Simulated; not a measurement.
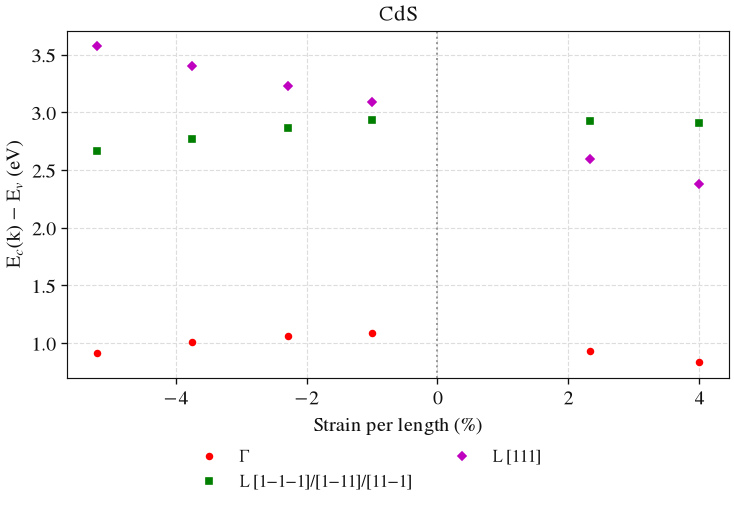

Lowest conduction level at each named k point, counted from the valence-band top at Γ. One run is left out (dotted line).

System: zincblende CdS, space group F-43m, 2 atoms in the primitive cell, relaxed with r2SCAN; unstrained, cubic a = 5.878 Å. The cell is strained biaxially in the (111) plane; the length along [111] and the atoms are relaxed again with r2SCAN. Points keep the names of the unstrained cell; those that the strain makes unlike carry their directions on the cubic axes x, y, z. Computed with an electronic-structure code: PBE, built-in PAW set, no spin polarisation, no spin-orbit coupling, 8×8×8 k mesh, 420 eV cutoff.

```
 strain  Γ (eV)  L [1−1−1]/[1−11]/[11−1] (eV)  L [111] (eV)
 −5.2 %    0.92                          2.67          3.57
−3.75 %    1.01                          2.77          3.40
−2.28 %    1.07                          2.86          3.23
   −1 %    1.09                          2.93          3.09
+2.34 %    0.93                          2.93          2.60
   +4 %    0.84                          2.91          2.38
```

**Estimate the values at 0 %.**

Fits through the other points give 1.06 eV at Γ, 2.94 eV at L [1−1−1]/[1−11]/[11−1] and 2.94 eV at L [111] (parabolas). The run itself gives 1.09, 2.98 and 2.98 eV, within 0.04 eV of the estimates.

**How does the strain split the L points of the conduction band?**

Unstrained, the L points are equivalent. At −5.2 % the lowest conduction level is 2.67 eV at L [1−1−1]/[1−11]/[11−1] and 3.57 eV at L [111] above the valence top, a splitting of 0.90 eV, or 174 meV for each 1 % of strain on average.

The strain splits the threefold valence top at Γ, and levels count from its highest part. LDA, GGA and most meta-GGA functionals understate gaps. The usual form of CdS is wurtzite, though both occur.

Time and hardware: 7 timed runs behind this (PBE single point; inputs of 2 atoms) needed 1.3 to 9.2 s of wall time each (median 2 s), on 2 to 4 threads of Intel Xeon Platinum 8259CL (Skylake/Cascade Lake) or Intel Xeon at 2.5 GHz (Skylake/Cascade Lake), where recorded. Launch command of the longest: `dft run input.yaml --threads 2 --pin off --max-ram 2211MiB --backend cpu --events-out ev --progress --plain --runs-dir out`. Some hosts were shared with other jobs. The program was a development build.
